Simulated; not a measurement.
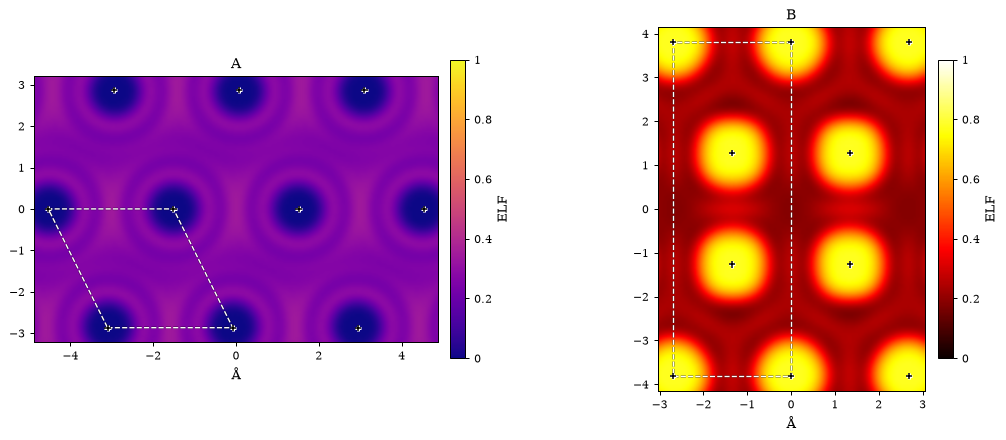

The electron localisation function of 2 systems, each on a plane through atoms (crosses mark nuclei in the plane).

Level of theory: DFT, PBEsol, plane waves (420 eV) with PAW, scalar-relativistic.

System 1: In, the (010) plane of the conventional cell. Space group C2/c; set up as In, beta-Sn type; a generated structure, not necessarily the stable one; changed on purpose from its base cell (volume × 0.88); computed pressure about 8 GPa in this cell.

```cif
data_structure
_symmetry_space_group_name_H-M 'P 1'
_symmetry_Int_Tables_number 1
_cell_length_a 3.0230
_cell_length_b 10.3942
_cell_length_c 3.2065
_cell_angle_alpha 90.000
_cell_angle_beta 116.534
_cell_angle_gamma 90.000
_cell_volume 90.14
loop_
_atom_site_label
_atom_site_type_symbol
_atom_site_fract_x
_atom_site_fract_y
_atom_site_fract_z
_atom_site_occupancy
In1 In 0.50000 0.87432 0.75000 1
In2 In 0.00000 0.37432 0.75000 1
In3 In 0.50000 0.12568 0.25000 1
In4 In 0.00000 0.62568 0.25000 1
```

System 2: Rh, the (110) plane of the conventional cell. Space group P6/mmm; set up as Rh, omega (AlB2-type); a generated structure, not necessarily the stable one; changed on purpose from its base cell (volume × 1.08); computed pressure about −17 GPa in this cell; computed without spin polarisation.

> Match each panel to its system.

Panel A is system 1, In: the plane holds In. In–In (3.02 Å): the ELF is about 0.35 at the midpoint; no shared electron pair shows on this line. Panel B is system 2, Rh: the plane holds Rh. Rh–Rh (2.54 Å): the ELF is about 0.30 at the midpoint.

Time and hardware: of two timed runs behind this (PBEsol equation of state; inputs of 2 to 3 atoms), the shorter needed 2.4 s of wall time and the longer 8.4 s, on 2 threads (processor not recorded). The program was a development build.
